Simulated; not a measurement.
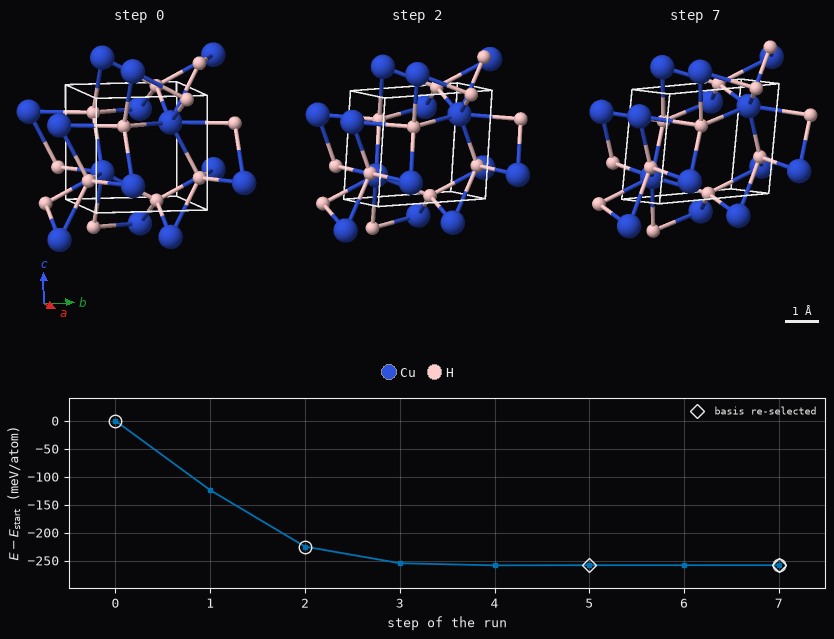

Frames of a relaxation of crystalline Cu₂H₃ (a generated structure, set up in R32) (coarse preliminary run), marked on the history of the run. The picture is a ball-and-stick view of the cell of the calculation, seen slightly off an axis.

These are results of DFT PBE, scalar-relativistic, plane waves, PAW, not measurements.

The input:
```yaml
crystal:
  lattice:
    - [2.48357479, 1.43389257, 2.00557427]
    - [-2.48357479, 1.43389257, 2.00557427]
    - [0.0, -2.86778514, 2.00557427]
  atoms:
    - { symbol: Cu, position: [0.25999999, 0.25999999, 0.25999999] }
    - { symbol: Cu, position: [0.74000001, 0.74000001, 0.74000001] }
    - { symbol: H, position: [0.0, 0.25, 0.75] }
    - { symbol: H, position: [0.75, 0.0, 0.25] }
    - { symbol: H, position: [0.25, 0.75, 0.0] }
basis:
  ecutwfc: 420
kpoints:
  mp_grid: { grid: [6, 6, 6] }
hamiltonian:
  xc: pbe
scf:
  occupations: { method: gaussian, width: 0.1 }
  lower_state_search: "off"
output:
  forces: true
  stress: true
  eigenvalues: true
relax:
  adjacent_minimum: "off"
  f_tol: 0.04
  max_steps: 70
  cell: { stress_tol: 0.4 }
```

Run as
```bash
dft run input.yaml --threads 1 --pin off --max-ram 2560MiB --backend cpu --events-out ev --progress --plain --runs-dir out
```

Question: What happens along the run?

Answer: The largest moves relative to the cell, 0.45 Å, are those of Cu1 and Cu2. Cu1 goes along [−1 −1 −1]. Largest moves by element: Cu 0.45 Å, H 0.30 Å. Cell: a = b = c 3.500 → 3.391 Å (−3.1 %), α 90.4° → 81.4°, β 90.4° → 81.4°, γ 90.4° → 81.4°. Volume −11.8 %. Near-neighbour distances that change, for instance: Cu1–Cu2 3.129 → 2.586 Å, Cu1–Cu2 (another image) 3.080 → 2.578 Å, Cu1–H3 1.948 → 1.776 Å, Cu1–H3 (another image) 1.997 → 1.912 Å. Among the angles between lasting bonds that change: Cu1–H3–Cu2 100.8° → 126.3°, H3–Cu1–H4 115.0° → 94.7°, H3–Cu1–H4 112.1° → 130.5°. The space group stays R32 (No. 155). After 5 accepted moves (7 points after the start) the energy has fallen by 258 meV per atom. The largest force component goes from 0.73 to 0.0062 eV/Å. The pressure goes from −12.84 to −0.01 GPa. At 2 points the geometry stayed and the basis and grid were re-selected for the new cell (energy shift of 0.3 meV per atom at most each time). Energy changes below include the shifts from bases selected anew. From step 0 to 2: Cu atoms move most (0.26 Å), volume −14.6 %, energy −225 meV per atom. From step 2 to 7: Cu atoms move most (0.18 Å), volume +3.2 %, energy −33.3 meV per atom.

Time and hardware: the PBE cell relaxation behind this (5 atoms in its input) took 23 s on one thread of Arm Neoverse V2, with a peak memory of 0.33 GiB. The host was shared, so the time is rough. The program was a development build.
